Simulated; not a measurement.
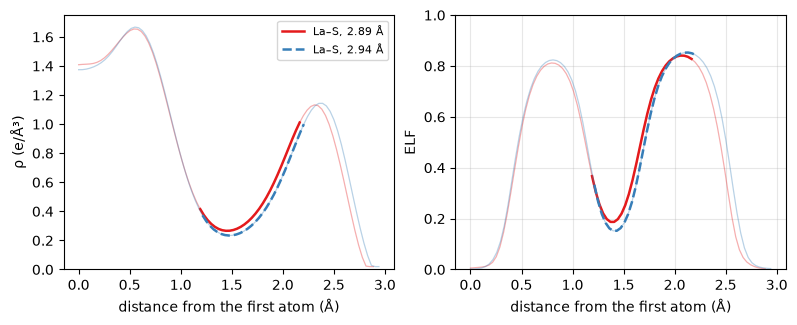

La17S15 (cell with a defect). Valence pseudo-density and electron localisation function along straight lines between neighbouring atoms. Thin, pale parts lie inside the atomic spheres.

Built by placing these elements on a known structure type; computed without spin polarisation.

Level of theory: DFT PBE, scalar-relativistic, plane waves, PAW.

Core electrons are frozen (PAW), and the valence fields are smoothed inside the atomic spheres.

```
La S
1.0
    -5.88285   -5.88285   -5.88285
    -5.88285    5.88285    5.88285
     5.88285    5.88285   -5.88285
La S
17 15
Direct
  0.25459 0.00459 0.25000
  0.00000 0.00459 0.50459
  0.75000 0.00000 0.75000
  0.25000 0.50000 0.75000
  0.25000 0.25000 0.00000
  0.00000 0.25000 0.25000
  0.75000 0.25000 0.50000
  0.50000 0.25000 0.75000
  0.50000 0.00000 0.00000
  0.25459 0.75000 0.50459
  0.00000 0.75000 0.75000
  0.00000 0.49541 0.99541
  0.74541 0.49541 0.25000
  0.50000 0.50000 0.50000
  0.74541 0.75000 0.99541
  0.50000 0.75000 0.25000
  0.00000 0.75000 0.25000
  0.74846 0.75000 0.50154
  0.50000 0.75000 0.75000
  0.00000 0.25000 0.75000
  0.00000 0.00154 0.99846
  0.74846 0.00154 0.25000
  0.50307 0.00154 0.50154
  0.25154 0.00154 0.75307
  0.25154 0.75000 0.99846
  0.00000 0.49846 0.50154
  0.74846 0.49846 0.74693
  0.74846 0.24693 0.99846
  0.50000 0.25000 0.25000
  0.25154 0.25307 0.50154
  0.49693 0.49846 0.99846
  0.25154 0.49846 0.25000
```

### Compare the contacts.

La–S (2.89 Å): ρ at the midpoint is about 0.27 e/Å³; the ELF peaks at about 0.85 in the valence shell of S, 0.8 Å from its nucleus, and drops to about 0.20 between the two atoms (no localised pair shows between them).
La–S (2.94 Å): ρ is about 0.23 e/Å³ halfway; the ELF peaks at about 0.85 in the valence shell of S, 0.8 Å from its nucleus, and drops to about 0.15 between the two atoms: no localised pair shows between them.

The PBE relaxation behind this (32 atoms in its input) took 47 s of wall time on 8 threads of AMD EPYC 7R43 (Zen 3), with a peak memory of 3.5 GiB. Launch command: `dft run input.yaml --threads 8 --pin off --max-ram 14336MiB --backend cpu --events-out ev --progress --plain --runs-dir out`. The host was shared, so the time is rough. The program was a development build.
